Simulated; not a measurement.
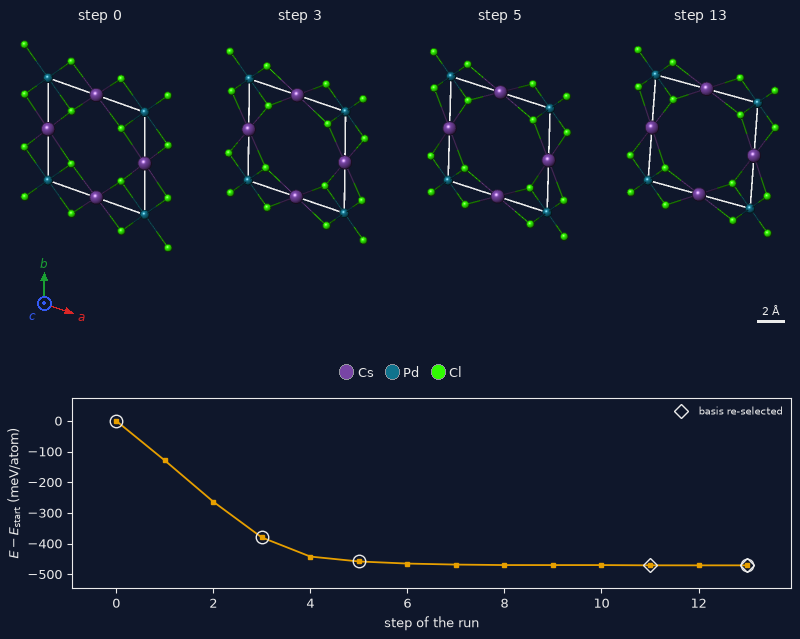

Frames of a relaxation of a crystal of Cs₂PdCl₄ (built on the Li2MnBr4-65 type type), marked on the history of the run. Style: ball-and-stick. Shown: the cell of the calculation, along the c axis.

Computed with DFT, PBEsol, plane waves, PAW. Set-up: plane-wave cutoff 420 eV; k-point mesh 4 × 4 × 6; occupations fermi dirac; smearing width 0.03 eV; no spin polarisation; cell and atoms relaxed; force threshold 0.01 eV/Å; at most 120 steps.

What happens along the run?

The energy falls by 471 meV per atom in 11 accepted moves (13 points after the start). Largest force component: 1.3 eV/Å at the start, 0.0041 eV/Å at the end. The pressure goes from −0.96 to −0.02 GPa. At 2 points the geometry stayed and the basis and grid were re-selected for the new cell (energy shift of 0.8 meV per atom at most each time). The largest moves relative to the cell, 0.87 Å, are those of Cl atoms. Cs and Pd stay in place. Cell: a = b 7.871 → 8.127 Å (+3.3 %), c 4.515 → 4.196 Å (−7.1 %), γ 109.6° → 101.2°. Volume +3.1 %. Among the contacts that change: Cl–Pd 3.132 → 2.340 Å, Cl–Pd 3.143 → 2.648 Å, Cl–Cs 3.202 → 3.419 Å, Cl–Cs 3.216 → 3.285 Å. Bond angles that change, for instance: Cs–Cl–Cs 177.1° → 145.9°, Cs–Cl–Cs 177.0° → 152.9°, Cl–Cs–Cl 92.5° → 116.4°. The space group stays Cmmm (No. 65). The run took 83 s on 4 threads of Arm Neoverse V1 (shared host), peak memory 0.78 GiB. Energy changes below include the shifts from bases selected anew. From step 0 to 3: Cl atoms move most (0.55 Å), volume −2.0 %, energy −380 meV per atom. From step 3 to 5: Cl atoms move most (0.31 Å), volume +3.7 %, energy −78.4 meV per atom. From step 5 to 13: Cl atoms move most (0.10 Å), volume +1.5 %, energy −12.7 meV per atom.

```csv
step,"E − E(0), meV/atom","largest force component, eV/Å","pressure, GPa","volume, Å³/atom",note
0,0.00,1.3292,-0.96,37.647,
1,-128.84,1.3136,-1.18,37.642,
2,-263.36,1.2948,-1.21,37.524,
3,-379.85,1.1701,-0.60,36.904,
4,-442.25,0.3431,0.56,36.631,
5,-458.21,0.4115,0.51,38.253,
6,-465.08,0.1244,-0.32,39.280,
7,-468.38,0.0519,-0.13,38.843,
8,-469.97,0.0081,0.00,38.629,
9,-470.03,0.0101,0.00,38.644,
10,-470.03,0.0011,0.00,38.635,
11,-470.79,0.0013,0.04,38.635,"same geometry, new basis"
12,-470.89,0.0041,-0.02,38.826,
13,-470.89,0.0041,-0.02,38.826,"same geometry, new basis"
```
